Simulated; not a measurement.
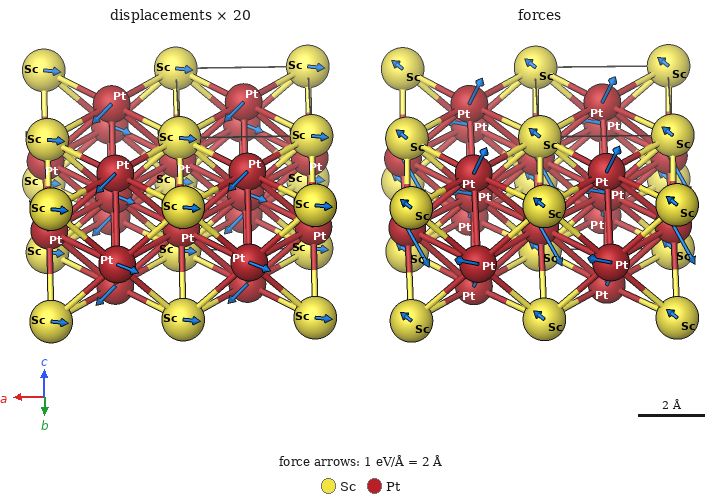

Left: a crystal of ScPt3 (built on the AuCu3 type), with blue arrows for the displacements applied to it (without the part that the change of the cell carries along). Right: the displaced structure with the computed forces. Besides, the cell is strained by +0.9 % along [2 −1 1], +0.4 % along [1 0 −3], −0.3 % along [1 2 0] (volume +1.0 %). Style: ball-and-stick. Shown: the cell of the calculation, repeated 2 × 2 × 1 with one cell outlined, from a free direction.

Level of theory: DFT PBE, scalar-relativistic, plane waves, PAW. Settings: plane-wave cutoff 420 eV; k-point mesh 8 × 8 × 8; occupations gaussian; smearing width 0.05 eV; no spin polarisation.

**Where do the forces point?**

Atoms are displaced by up to 0.06 Å (root mean square over those that move 0.04 Å) relative to the cell: Sc 0.03 Å roughly along [−3 1 0]. No relaxation follows. Some distances before and after: Pt–Pt 2.833 → 2.771 to 2.938 Å, Pt–Sc 2.833 → 2.789 to 2.901 Å. The space group (tolerance 0.01 Å) goes from Pm-3m (No. 221) to P1 (No. 1). The energy rises by 12.7 meV per atom. The pressure goes from 0.0 to −1.5 GPa. The principal stresses (compression positive) are −0.6 GPa along [1 2 0], −1.5 GPa along [2 −1 −3], −2.3 GPa along [2 −1 2]. The largest force is 0.7 eV/Å, on a Pt atom. The forces mostly point back along the displacements (cosine −0.93).

Cost: of two timed runs behind this (PBE single point; inputs of 4 atoms), the shorter took 2.1 s of wall time and the longer 24 s, on 2 threads of Arm Neoverse V1. Launch command: `dft run input.yaml --threads 2 --pin off --max-ram 2662MiB --backend cpu --events-out ev --progress --plain --runs-dir out`. The hosts were shared, so the times are rough. The program was a development build.
